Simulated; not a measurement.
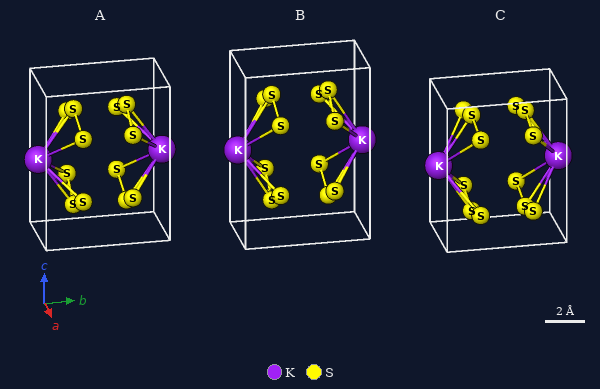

3 geometries from one relaxation of solid KS₈ (a generated structure, set up in Pmmm), in shuffled order. The picture is a ball-and-stick view of the cell of the calculation, seen from a free direction.

Method: DFT PBE+D3(BJ), scalar-relativistic, plane waves, PAW. Set-up: plane-wave cutoff 420 eV; k-point mesh 10 × 6 × 6; occupations gaussian; smearing width 0.1 eV; no spin polarisation; cell and atoms relaxed; force threshold 0.01 eV/Å; at most 80 steps.

**Order the frames from highest to lowest energy.**

C, A, B. They are steps 0, 3, 15, at +128 meV per atom, +52.8 meV per atom relative to the last. Over 12 accepted moves (15 points after the start) the energy falls by 128 meV per atom. The largest force component goes from 0.36 to 0.0014 eV/Å. Pressure: −0.05 GPa at the start and −0.01 GPa at the end. The line search rejected the trial step at point 6 of the run, counted from 0. The SCF was repeated twice at an unchanged geometry on a basis and grid sized afresh for the cell, which shifted the energy by 1.8 meV per atom at most. The largest moves relative to the cell, 0.57 Å, are those of S atoms. K stays in place. The drawn cell changes as follows: a 4.204 → 3.796 Å (−9.7 %), b 6.359 → 6.611 Å (+4.0 %), c 8.042 → 9.623 Å (+19.7 %); the volume changes by +12.3 %. Near-neighbour distances that change, for instance: S–S 2.660 → 3.709 Å, K–S 3.212 → 3.463 Å, K–S 3.474 → 3.306 Å, S–S 2.179 → 2.143 Å. Among the angles between lasting bonds that change: S–S–S 149.4° → 124.7°, K–S–S 64.6° → 75.6°, K–S–S 77.6° → 67.6°. The space group stays Pmmm (No. 47).

The PBE+D3(BJ) cell relaxation behind this (9 atoms in its input) needed 25 min of wall time on one thread of Intel Xeon at 2.5 GHz (Skylake/Cascade Lake), with a peak memory of 0.9 GiB. The command was `dft run input.yaml --threads 1 --pin off --max-ram 2560MiB --backend cpu --events-out ev --progress --plain --runs-dir out`. The host was shared, and the program was a development build.
